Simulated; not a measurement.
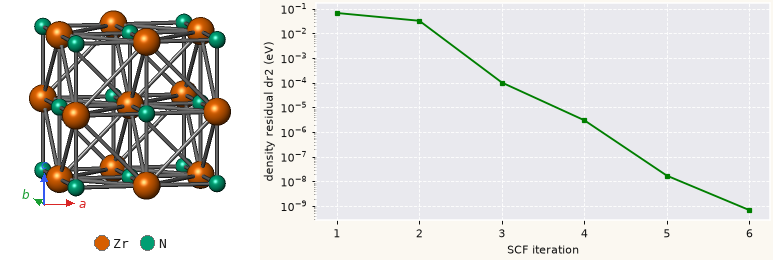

Beside the plot: the structure in its conventional cell.

The plot shows the SCF iterations of a calculation: density residual dr2. The starting density is a sum of atomic densities corrected by a trained network.

ZrN (2 atoms in the cell), run with an electronic-structure code.

```
crystal:
  lattice:
    - [0.0, 2.2758239707, 2.2758239707]
    - [2.2758239707, 0.0, 2.2758239707]
    - [2.2758239707, 2.2758239707, 0.0]
  atoms:
    - { symbol: Zr, position: [0.5, 0.5, 0.5] }
    - { symbol: "N", position: [0.0, 0.0, 0.0] }
basis:
  ecutwfc: 420
  ecutrho_ratio: 4
kpoints:
  mp_grid: { grid: [12, 12, 12] }
hamiltonian:
  xc: pbesol
scf:
  occupations: { method: methfessel_paxton, width: 5.0 }
  max_iter: 60
output:
  forces: true
  stress: true
```

Run as:
```bash
dft run input.yaml --threads 4 --pin off --max-ram 4096MiB --backend cpu --events-out ev --progress --plain --runs-dir out
```

> Did the calculation converge?

Converged, in 6 iterations. The residual falls at every step.

> Is anything amiss with this input?

The input holds a fault (a smearing of electronvolts). The SCF closed all the same, which doesn't make the results meaningful for the real system.

The run behind this (2 atoms in its input) took 1.2 s of wall time on 4 threads (processor not recorded). The program was a development build.
